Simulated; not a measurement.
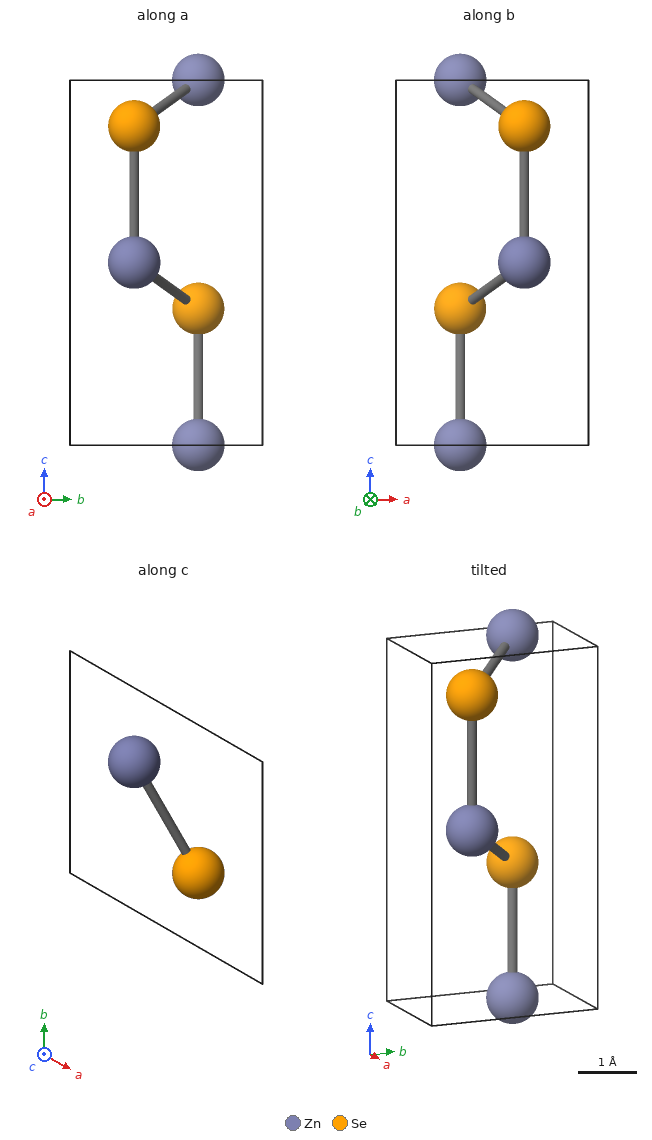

A ball-and-stick rendering, viewed along the a axis, along the b axis, along the c axis and slightly off an axis. Atoms at the boundary of the conventional unit cell (the box) are drawn once for each face, edge or corner they touch.

Lattice parameters: a = 3.8638 Å, b = 3.8638 Å, c = 6.3461 Å, α = 90.000°, β = 90.000°, γ = 120.000°.

> From the views, write a CIF in P1 with every atom of the cell.

```cif
data_structure
_symmetry_space_group_name_H-M 'P 1'
_symmetry_Int_Tables_number 1
_cell_length_a 3.8638
_cell_length_b 3.8638
_cell_length_c 6.3461
_cell_angle_alpha 90.000
_cell_angle_beta 90.000
_cell_angle_gamma 120.000
_cell_volume 82.05
loop_
_atom_site_label
_atom_site_type_symbol
_atom_site_fract_x
_atom_site_fract_y
_atom_site_fract_z
_atom_site_occupancy
Zn1 Zn 0.3333 0.6667 0.0007 1
Zn2 Zn 0.6667 0.3333 0.5007 1
Se1 Se 0.3333 0.6667 0.3743 1
Se2 Se 0.6667 0.3333 0.8743 1
```

Its origin is a structure type filled with these elements by a generator (whether the compound takes this form wasn't checked). The cell was then strained or its atoms displaced on purpose. A calculation with the program used it as input.

At this level of theory the cell isn't at rest (compressed, at 8 GPa), so its distances can differ from those at equilibrium, the more so the softer the solid.

Time and hardware: the r2SCAN single point behind this (4 atoms in its input) needed 12 s (wall time) on 4 threads (processor not recorded). The program was a development build.
